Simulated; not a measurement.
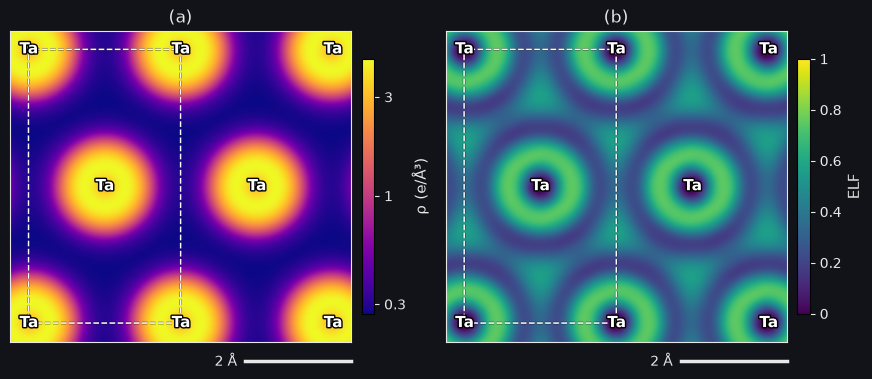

Ta. (a) valence charge density (pseudo); (b) electron localisation function on the (001) plane of the conventional cell.

Space group Fddd (the symbol depends on the tolerance); set up as Ta, beta-Sn type; a generated structure, not necessarily the stable one.

Theory: DFT, r2SCAN, plane waves (500 eV) with PAW, fully relativistic with spin-orbit coupling.

### Read the bonding off the picture.

- The section cuts through Ta sites.
- Ta–Ta (2.88 Å): ρ at the midpoint is about 0.31 e/Å³; the ELF is about 0.35 at the midpoint.
- Ta–Ta (2.96 Å): ρ at the midpoint is about 0.28 e/Å³; the ELF is about 0.30 at the midpoint.
- Between the atoms the lowest density in this plane is 0.27 e/Å³.
- The features right at Ta lie inside the PAW spheres, where the map follows smoothed inner orbitals and isn't to be read closely.

### Does the calculation make it a metal, or give it a gap?

It is metallic or semimetallic at this level of theory: no gap opens.

The run behind this (2 atoms in its input) took 6.8 min of wall time on one thread of Intel Xeon Platinum 8259CL (Skylake/Cascade Lake). Command: `dft run input.yaml --threads 1 --pin off --max-ram 3584MiB --backend cpu --events-out ev --progress --plain --runs-dir out`. The host was shared, and the program was a development build.
